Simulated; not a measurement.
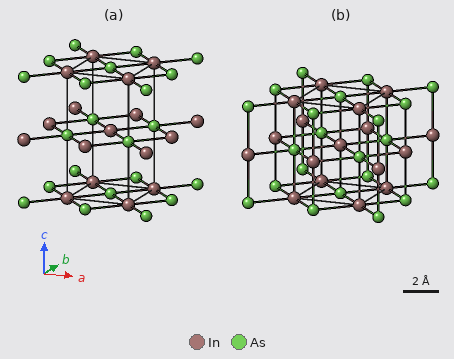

The structure of crystalline InAs (a generated structure, set up in I4/mmm) (coarse preliminary run) before (left) and after (right) a relaxation, at one scale.

A ball-and-stick model of the conventional cell (2 times the calculation's cell), seen slightly off an axis. Lengths and directions refer to the drawn axes.

Level of theory: DFT PBE, scalar-relativistic, plane waves, PAW. Settings: plane-wave cutoff 420 eV; k-point mesh 6 × 6 × 6; occupations gaussian; smearing width 0.1 eV; no spin polarisation; cell and atoms relaxed; force threshold 0.04 eV/Å; at most 70 steps.

**Describe what moved and what it gained.**

No atom moves by more than 0.005 Å relative to the cell. Cell: a = b 3.821 → 4.068 Å (+6.5 %), c 7.507 → 5.754 Å (−23.4 %). Volume −13.1 %. Some distances before and after: As–In 3.754 → 2.877 Å, As–In 2.702 → 2.877 Å. New near contacts form, among them: As–In (3.75 → 2.88 Å). The space group (tolerance 0.01 Å) goes from I4/mmm (No. 139) to Fm-3m (No. 225). Over 7 accepted moves (8 points after the start) the energy falls by 262 meV per atom. All forces vanish by symmetry, so only the cell relaxes. The pressure goes from 1.57 to −0.02 GPa. At 1 point the geometry stayed and the basis and grid were re-selected for the new cell (energy shift of 0.1 meV per atom at most each time). The run took 19 s on 1 thread of Arm Neoverse V2, on a shared host, peak memory 0.34 GiB.
